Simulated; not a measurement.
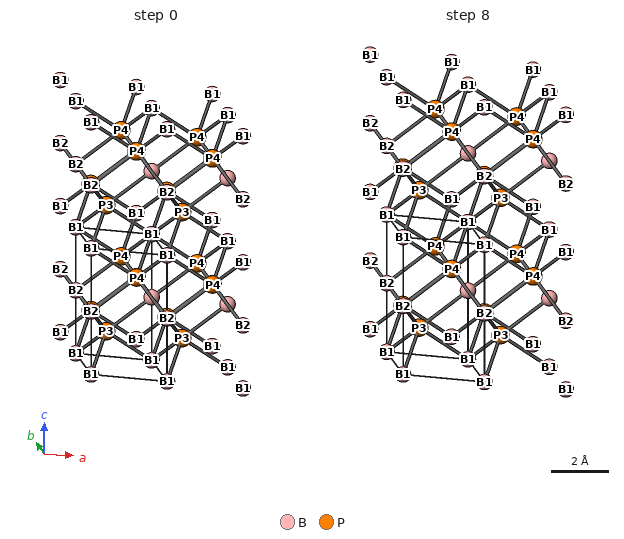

The structure of a crystal of BP (built on the NiAs type) before (left) and after (right) a relaxation, at one scale.

A ball-and-stick model of the cell of the calculation, repeated 2 × 2 × 2 with one cell outlined, seen slightly off an axis.

Computed with DFT, PBE, plane waves, PAW. Set-up: plane-wave cutoff 420 eV; k-point mesh 12 × 12 × 6; occupations fermi dirac; smearing width 0.02 eV; no spin polarisation; cell and atoms relaxed; force threshold 0.005 eV/Å.

Summarise the run.

Answer. No atom moves by more than 0.005 Å relative to the cell. The volume changes by +25.0 %, with a = b 2.861 → 3.066 Å (+7.2 %), c 4.664 → 5.078 Å (+8.9 %). Some distances before and after: B1–P3 2.022 → 2.178 Å. The space group stays P6_3/mmc (No. 194). The energy falls by 292 meV per atom in 6 accepted moves (8 points after the start). All forces vanish by symmetry, so only the cell relaxes. Pressure: 54.06 GPa at the start and 0.01 GPa at the end. At 2 points the geometry stayed and the basis and grid were re-selected for the new cell (energy shift of 5.1 meV per atom at most each time). Cost: 18 s on 2 threads of Arm Neoverse N1 (shared host), peak memory 0.38 GiB.
